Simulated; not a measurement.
System: CdS, space group P6_3/mmc (No. 194), 4 atoms in the cell, relaxed with r2SCAN; a = 4.409 Å, c = 5.748 Å (hexagonal axes). Starting point: HSE06, built-in PAW set, no spin polarisation, no spin-orbit coupling, 6×6×2 k mesh, 420 eV cutoff, fixed occupations. Many-body step: G0W0 with empty bands 363, screening cutoff 140 eV and frequency treatment contour deformation.

In HSE06 the smallest gap over these k points is 2.07 eV, with direct gaps of 2.34 eV at Γ, 4.68 eV at M and 5.90 eV at H.

What does G0W0 give?

Answer. Over the k points that were corrected, the smallest gap goes from 2.07 eV in HSE06 (H to Γ) to 2.37 eV in G0W0 (H to Γ), a change of +0.30 eV (+15 %). Counted from the valence top, the lowest empty level moves by +0.30 eV at Γ, +0.36 eV at M and +0.36 eV at H; over the 11 points that were corrected the shifts run from +0.30 to +0.43 eV: a spread of 0.13 eV on a mean of 0.35 eV, so one scissor shift describes this level only roughly. Only two empty levels a point were corrected, so a higher one could drop under them. At Γ two empty levels change order: the one that is lowest in HSE06 moves by +0.39 eV. The quasiparticle weight (renormalisation factor) lies between 0.78 and 0.82 for the top filled and first empty levels.

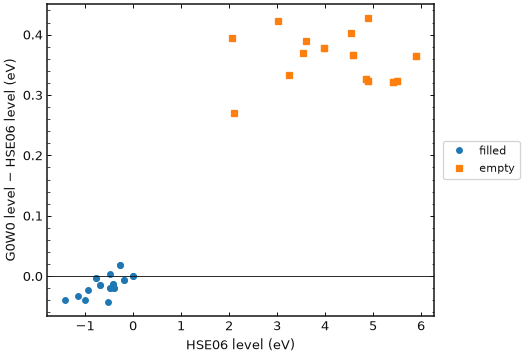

Change of each level from HSE06 to G0W0 against its HSE06 energy, both sets counted from their own valence top.

```csv
k point,HSE06 direct gap (eV),G0W0 direct gap (eV)
Γ,2.34,2.62
M,4.68,5.08
H,5.90,6.26
```

The k mesh is coarse (spacing up to 0.55 Å⁻¹), so the values aren't converged, least of all with exact exchange. The filled d shell of Cd makes GW gaps converge slowly, so they lie under their value at the basis limit. The PAW data sets were made with another functional. The usual form of CdS is wurtzite or zincblende. Bands, cutoffs and mesh are finite, so these values aren't at the basis limit.

The run behind this (4 atoms in its input) took 15 min of wall time on 2 threads of Arm Neoverse V1, with a peak memory of 1.7 GiB. Command: `dft run input.yaml --threads 2 --pin off --max-ram 3686MiB --backend cpu --events-out ev --progress --plain --runs-dir out`. The host was shared with other jobs. The program was a development build.
